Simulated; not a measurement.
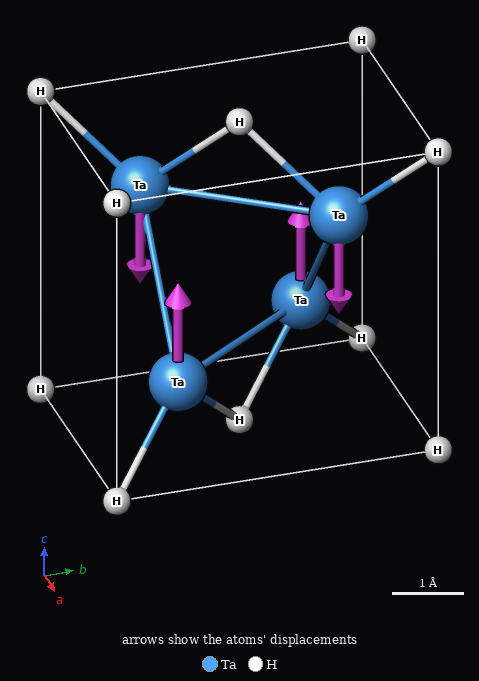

One vibrational mode of a crystal of Ta$_{2}$H (a generated structure) at the zone centre. Displacements are drawn as pink arrows; their common scale and sign are arbitrary. The picture is a ball-and-stick view of the conventional cell (2 times the calculation's cell), seen from a free direction. Lengths and directions refer to the drawn axes.

The calculation used an electronic-structure code, DFT PBE, scalar-relativistic, plane waves, PAW.

Input file:
```yaml
crystal:
  lattice:
    - [1.7135776446, -2.3856792361, 0.0]
    - [1.7135776446, 2.3856792361, 0.0]
    - [0.0, 0.0, 4.7991909077]
  atoms:
    - { symbol: Ta, position: [0.5, 0.0, 0.2640254196] }
    - { symbol: Ta, position: [0.0, 0.5, 0.7359745804] }
    - { symbol: H, position: [0.0, 0.0, 0.0] }
basis:
  ecutwfc: 420
kpoints:
  mp_grid: { grid: [16, 16, 10] }
hamiltonian:
  xc: pbe
scf:
  occupations: { method: fermi_dirac, width: 0.15 }
output:
  eigenvalues: true
phonons:
  method: dfpt
  eigenvectors: true
```

Run as
```bash
dft run input.yaml --threads 1 --pin off --max-ram 2560MiB --backend cpu --events-out ev --progress --plain --runs-dir out
```

The frequencies depend somewhat on the k-mesh and the smearing.

Describe the mode and give its frequency.

Answer. This is the A mode at 177 cm⁻¹, optical level 3 of 6, counted from below, Raman-active by symmetry. The H atoms stay at rest; all motion is along c; atoms of one kind move against one another, with no net shift of their sublattice; of the bonds it mainly stretches Ta–Ta, some lengthening while others shorten.

Timing: the PBE phonon run behind this needed 2.8 min (wall time) on one thread of Intel Xeon 6975P-C (Granite Rapids), with a peak memory of 1.7 GiB. The host was shared, so the time is rough. The program was a development build.
